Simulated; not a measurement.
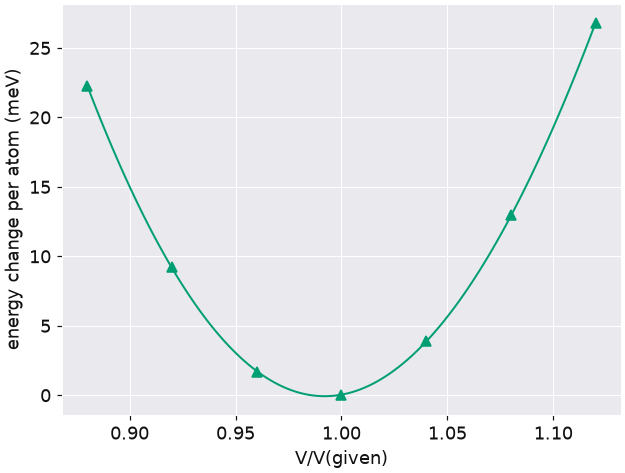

The figure shows the energy change per atom against V/V(given).

Method: plane-wave DFT, scalar-relativistic PAW made under PBE with cores redone for the functional, no dispersion; the given relaxed cell is scaled uniformly, energy at zero smearing counts from the unscaled cell, pressure at the given Fermi-Dirac smearing is positive in compression. Level: r2SCAN, no spin polarisation.

> For which of these solids was it computed?
A. Mo, P6/mmm (No. 191), 15.9 Å³/atom
B. Re, Fm-3m (No. 225), 14.8 Å³/atom
C. Lu, Fd-3m (No. 227), 49.9 Å³/atom

C, Lu: energy change per atom from 0.00 meV to 26.81 meV, V0 49.55 Å³/atom, B0 11.1 GPa. The others give: Re, energy change per atom from 0 meV to 320 meV, V0 14.74 Å³/atom, B0 390 GPa; Mo, energy change per atom from 0 meV to 220 meV, V0 15.93 Å³/atom, B0 250 GPa.

Run times: 21 timed runs behind this (r2SCAN equation of state) needed 4 to 35 s of wall time each (median 20 s), on one thread of Intel Xeon Platinum 8259CL (Skylake/Cascade Lake). The hosts were shared, and the program was a development build.
